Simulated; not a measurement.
TiSi: single-point calculation

- system: TiSi (P6₃/mmc, 4 atoms in the cell)
- method: DFT, PBEsol, all-electron LAPW, scalar-relativistic, no spin polarisation

It belongs to a series of runs on one base structure; here: NiAs relaxed under pressure, LAPW.

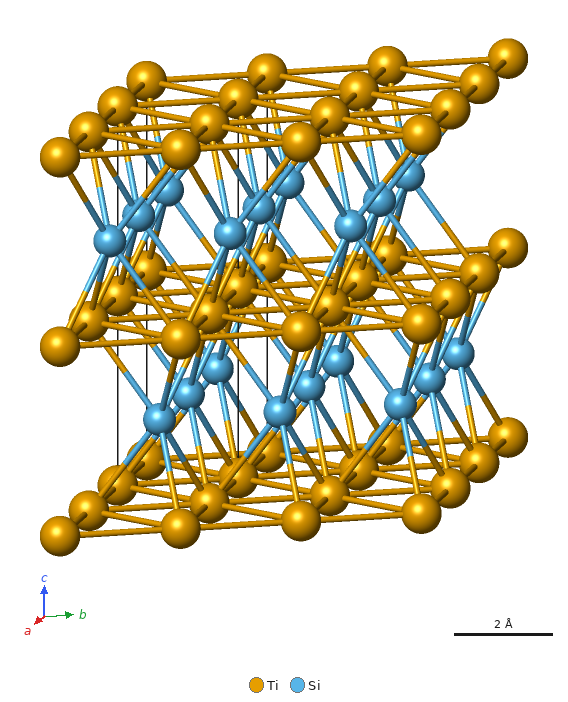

**Figure 1.** The structure (ball-and-stick view of the cell of the calculation, repeated 3 × 3 × 1, seen slightly off an axis). An atom can appear more than once, as a periodic image.

Input file
```yaml
crystal:
  lattice:
    - [2.5798311197, 0.0, 0.0]
    - [-1.2899155599, 2.2341992872, 0.0]
    - [0.0, 0.0, 7.9449191389]
  atoms:
    - { symbol: Ti, position: [0.0, 0.0, 0.0] }
    - { symbol: Ti, position: [0.0, 0.0, 0.5] }
    - { symbol: Si, position: [0.3333333333, 0.6666666667, 0.25] }
    - { symbol: Si, position: [0.6666666667, 0.3333333333, 0.75] }
kpoints:
  mp_grid: { grid: [11, 11, 6] }
scf:
  occupations: { method: fermi_dirac, width: 0.08 }
hamiltonian:
  xc: pbesol
  pseudopotentials: { kind: all_electron, lapw: { basis_error: 0.0005 } }
output:
  forces: true
  stress: true
  eigenvalues: true
  populations: true
```

Run on 1 thread of Arm Neoverse V2, 112 GiB of memory available, shared host.

Command:
```bash
dft run input.yaml --threads 1 --pin off --max-ram 3584MiB --backend cpu --events-out ev --progress --plain --runs-dir out
```

Log
```
Ti: projections on atomic orbitals take those of the free atom 1s2 2s2 2p6 3s2 3p6 3d2 4s2, of charge +0.00 (hamiltonian.pseudopotentials.projection_atoms)
Si: projections on atomic orbitals take those of the free atom 1s2 2s2 2p6 3s2 3p2, of charge +0.00 (hamiltonian.pseudopotentials.projection_atoms)
LAPW: plane waves up to 8.921 Å⁻¹, error target 5.0e-4 eV per atom; small_component_spin mean_spin; Si in spheres of 1.193 Å, 12 of its electrons in bands, Dirac shells []; Ti in spheres of 1.290 Å, 12 of its electrons in bands, Dirac shells [] (how accurate: hamiltonian.pseudopotentials.lapw.basis_error, Limitations)
Engine: dft, aarch64-unknown-linux-gnu
Pseudopotentials: kind: all_electron
Pseudopotential: Ti, LAPW, valence charge 12, lapw/all_electron/scalar/gaussian/Ti, Koelling and Harmon's equation, gaussian nucleus
Pseudopotential: Si, LAPW, valence charge 12, lapw/all_electron/scalar/gaussian/Si, Koelling and Harmon's equation, gaussian nucleus
Functional definition: PBEsol
  exchange = pbesol_x
  correlation = pbesol_c
Crystal: 4 atoms, lattice volume = 45.793 Å³
Basis set: ecut = 303.2195954852753 eV, 563 PW (Γ), exchange–correlation at level 2
Bands: 29, of which v1, the nominal top of the filled ones, is band 24 counted from 1 (23 counted from 0)
Symmetry: 24 space group operations
Space group: P63/mmc (ITA 194), of the structure as read, at distance tolerance 3.6e-5 Å
k-points: 64 of 726
Non-local potential: Ti, projectors of the file, none
Non-local potential: Si, projectors of the file, none
Initial density: superposition of atomic densities (chi_scale 0.1, normalization cell, long waves kept (reshape's long-wave potential 0.00 eV rms))
Initial wavefunctions: plane waves of lowest kinetic energy (no species holds an atomic orbital)
Functional: x = pbesol(κ = 0.804, μ = 0.12345679012345678), c = pbesol(β = 0.046)
iter 1 solved again at ethr=3.88e-3 eV; its pass at ethr=1.00e-1 eV (dr2=1.86e0 eV) is discarded
SCF iter   1: F=—  HF=-62172.465672 eV  |F-HF|=—  |Δ(HF+E_count)|=         —  Δρ=4.36e-2  dr2=1.87e0  ethr=3.88e-3  ⟨swp⟩=2.0  Hψ=13169  notcnv=0
preconditioner: auto → none  [metal: Δε(μ)=0.015 eV  Ē_g=6.327 eV  σ=0.080 eV  W_gap=0.05  n_scr=6 (ndim 8)  ℏωp=21.9 eV  f_vac=0.000  D(μ)=1.31/eV (n_scr^D=4)  sad-step TF]
SCF iter   2: F=—  HF=-62171.977187 eV  |F-HF|=—  |Δ(HF+E_count)|=   4.88e-1  Δρ=2.88e-2  dr2=9.69e-1  ethr=3.88e-3  ⟨swp⟩=2.0  Hψ=5753  notcnv=0
SCF iter   3: F=—  HF=-62172.325278 eV  |F-HF|=—  |Δ(HF+E_count)|=   3.48e-1  Δρ=3.71e-2  dr2=2.01e0  ethr=2.02e-3  ⟨swp⟩=3.1  Hψ=6648  notcnv=0  recentre
iter 4 solved again at ethr=1.23e-4 eV; its pass at ethr=2.02e-3 eV (dr2=5.90e-2 eV) is discarded
SCF iter   4: F=—  HF=-62171.705314 eV  |F-HF|=—  |Δ(HF+E_count)|=   6.20e-1  Δρ=8.04e-3  dr2=5.90e-2  ethr=1.23e-4  ⟨swp⟩=2.0  Hψ=10289  notcnv=0
SCF iter   5: F=—  HF=-62171.687256 eV  |F-HF|=—  |Δ(HF+E_count)|=         —  Δρ=1.40e-3  dr2=8.06e-4  ethr=1.23e-4  ⟨swp⟩=2.2  Hψ=5530  notcnv=0
the basis was enlarged: its passes take 424.6 KiB over the memory plan, 1 of 1 planned eigensolver slots
SCF iter   6: F=—  HF=-62171.686820 eV  |F-HF|=—  |Δ(HF+E_count)|=   4.37e-4  Δρ=1.68e-4  dr2=9.66e-6  ethr=1.68e-6  ⟨swp⟩=3.0  Hψ=5976  notcnv=0
SCF iter   7: F=—  HF=-62171.686815 eV  |F-HF|=—  |Δ(HF+E_count)|=   4.07e-6  Δρ=2.03e-5  dr2=1.46e-7  ethr=2.01e-8  ⟨swp⟩=2.2  Hψ=5517  notcnv=0
SCF iter   8: F=-62171.686815 eV  HF=-62171.686815 eV  |F-HF|=1.01e-9  |Δ(HF+E_count)|=   7.24e-8  Δρ=1.01e-6  dr2=1.02e-9  ethr=3.03e-10  ⟨swp⟩=3.0  Hψ=5884  notcnv=0
SCF 1 converged in 8 iterations: F = -62171.686815 eV  dr2 = 1.02e-9
SCF converged after 8 iterations
Free energy (F): -62171.686815 eV
Harris-Foulkes:  -62171.686815 eV  (|F-HF|=1.01e-9)
Internal energy: -62171.656852 eV  (E = F + TS)
E sigma→0 (E₀):  -62171.671834 eV
Entropy (-TS):   -0.029963 eV (-7.491 meV/atom)
Fermi energy:    18.463775 eV
--- Per-component energies (eV) ---
  E_band       = -1389.999301
  E_kinetic    = 62700.658938
  E_xc         = -3366.873520
  E_electrostatic = -121505.442270  (all electrons and nuclei)
  E_smearing   = -0.029963  (= −TS)
  E_closure    = 0.000000  (closes the sum)
  E_atoms      = -62145.131740  (free atoms, spherical and without spin; not in F)
  Σ components = -62171.686815   (vs F -62171.686815, Δ=0.00e0)
  Basis errors (estimates in eV, not in F): energy 5.8e-5 per atom: plane waves 3.7e-5 (1.9e-5 summed), levels above the bands 3.8e-19, relativity 5.5e-9, radial functions 2.0e-5, core shells 7.2e-7; eigenvalues (radial functions only) 6.6e-7; not estimated: angular momenta, meshes, grids; target (lapw.basis_error) 5.0e-4; muffin-tin radii Si 1.193 Å, Ti 1.290 Å
--- Forces (eV/Å), atoms counted from 1 ---
  atom   1  Ti    -0.00000000    -0.00000000    -0.00000000
  atom   2  Ti    -0.00000000     0.00000000     0.00000000
  atom   3  Si    -0.00000000    -0.00000000     0.00000000
  atom   4  Si     0.00000000     0.00000000     0.00000000
  max |Σ_I F_I| component: 9.25e-18 eV/Å
--- Stress (GPa, compression-positive) ---
       55.947764      -0.000000       0.000000
       -0.000000      55.947764       0.000000
        0.000000       0.000000      55.939146
  P = ⅓ Tr σ = 55.9449 GPa (559.449 kbar)
--- Band table (eV; the first three rows and the last of 64) ---
  k-point 0: bands = ["-114.6533", "-114.6533", "-70.9554", "-70.9554", "-70.9554", "-70.9554", "-70.8487", "-70.8487", "-37.2127", "-37.2105", "-13.9022", "-13.8416", "-12.7341", "-12.7341", "-12.7334", "-12.7334", "5.1542", "6.3881", "11.6539", "15.4947", "15.5680", "17.5463", "19.8914", "19.8914", "19.9594", "19.9594", "21.8455", "21.8455", "22.1792"]
  k-point 1: bands = ["-114.6533", "-114.6533", "-70.9554", "-70.9554", "-70.9554", "-70.9554", "-70.8487", "-70.8487", "-37.2126", "-37.2107", "-13.8981", "-13.8457", "-12.7341", "-12.7341", "-12.7334", "-12.7334", "5.2198", "6.2795", "11.8495", "14.7661", "16.1813", "17.4947", "19.8959", "19.8959", "19.9547", "19.9547", "21.8662", "21.8662", "22.1551"]
  k-point 2: bands = ["-114.6533", "-114.6533", "-70.9554", "-70.9554", "-70.9554", "-70.9554", "-70.8487", "-70.8487", "-37.2122", "-37.2111", "-13.8871", "-13.8568", "-12.7339", "-12.7339", "-12.7336", "-12.7336", "5.4079", "6.0101", "12.3754", "13.9356", "16.6943", "17.3392", "19.9082", "19.9082", "19.9421", "19.9421", "21.9241", "21.9241", "22.0906"]
  k-point 63: bands = ["-114.6511", "-114.6511", "-70.9670", "-70.9670", "-70.9643", "-70.9643", "-70.8469", "-70.8469", "-36.8403", "-36.8403", "-13.9639", "-13.9639", "-13.6576", "-13.6576", "-13.5059", "-13.5059", "13.1154", "13.1154", "13.5092", "13.5092", "15.2854", "15.2854", "16.6336", "16.6336", "17.9981", "17.9981", "21.4322", "21.4322", "21.7947"]
--- Löwdin populations: 4 sites ---
  site symbol       q [e]
     0     Ti     21.7682
     1     Ti     21.7682
     2     Si     14.0740
     3     Si     14.0740
  spilling = 0.004384 (of n_electrons = 72.000000)
```

File populations.tsv
```
# site	symbol	l	j	q
# orbitals = lowdin
# n_electrons = 72.000000
# spilling = 0.004384
# projection_atom_Ti: 1s2 2s2 2p6 3s2 3p6 3d2 4s2
# projection_atom_Si: 1s2 2s2 2p6 3s2 3p2
0	Ti	0_1S	-	1.999946
0	Ti	0_2S	-	1.996825
0	Ti	0_3S	-	1.925161
0	Ti	0_4S	-	0.548486
0	Ti	1_2P	-	5.999955
0	Ti	1_3P	-	5.978745
0	Ti	2_3D	-	3.319043
1	Ti	0_1S	-	1.999946
1	Ti	0_2S	-	1.996825
1	Ti	0_3S	-	1.925161
1	Ti	0_4S	-	0.548486
1	Ti	1_2P	-	5.999955
1	Ti	1_3P	-	5.978745
1	Ti	2_3D	-	3.319043
2	Si	0_1S	-	1.999777
2	Si	0_2S	-	1.983151
2	Si	0_3S	-	1.220637
2	Si	1_2P	-	5.995857
2	Si	1_3P	-	2.874609
3	Si	0_1S	-	1.999777
3	Si	0_2S	-	1.983151
3	Si	0_3S	-	1.220637
3	Si	1_2P	-	5.995857
3	Si	1_3P	-	2.874609
```

Results in brief

- outcome: converged
- space group (tolerance 0.01 Å): P6₃/mmc (194)
- electrons in bands: 48
- free energy: −62171.6868 eV
- Fermi energy: 18.464 eV
- pressure: 55.94 GPa
- largest force (length of the vector): under 0.001 eV/Å
- wall time: 27 s
- peak memory: 0.52 GiB

Notes

The cell is under a pressure of 56 GPa at this level, so it is not at its volume of zero pressure.
